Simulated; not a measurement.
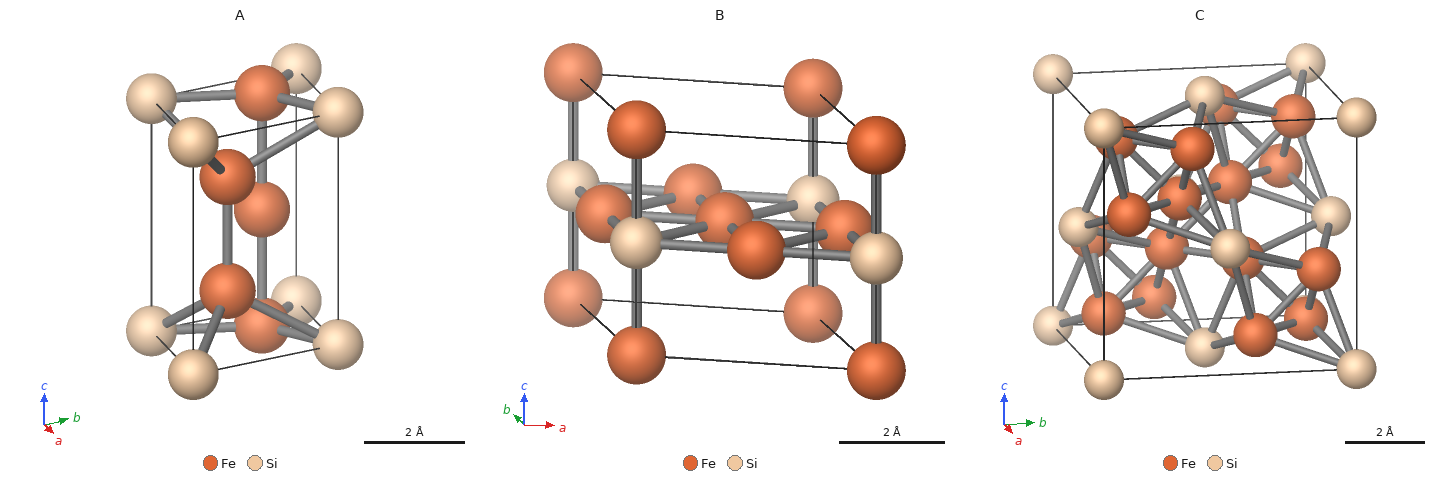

Three structures of Fe$_{4}$Si, each relaxed to rest (conventional cells in solid outline, small ones repeated, each panel with its own scale). Method: DFT PBE, scalar-relativistic, plane waves, PAW, with collinear spins.

**Give the type and space group of each panel.**

A: 5 atoms a cell on a primitive hexagonal lattice, P-6m2; B: 5 atoms a cell on a primitive hexagonal lattice, P6/mmm; C: 20 atoms a cell on a face-centred cubic lattice, F-43m.

**Which of these is lowest in energy, and how far above it do the others lie?**

A, then C (+445 meV/atom) and B (+728 meV/atom), energies at zero smearing.

**Collect the results in a table.**

| panel | structure | E − E(lowest) (meV/atom) | volume (Å³/atom) | gap (eV) |
| --- | --- | --- | --- | --- |
| A | P-6m2 | 0 | 12.7 | metal |
| C | F-43m | 445 | 14.1 | metal |
| B | P6/mmm | 728 | 17.4 | metal |

Some of these may be structure types tried for this composition rather than known phases, and the most stable form need not be among them. Gaps are taken on the k-mesh, the band path or extra points of each run.

Cost: 3 timed runs behind this (PBE cell relaxation; inputs of 5 atoms) needed 2.3 to 4.5 min of wall time each, on one thread of Intel Xeon Platinum 8259CL (Skylake/Cascade Lake). The hosts were shared, so the times are rough. The program was a development build.
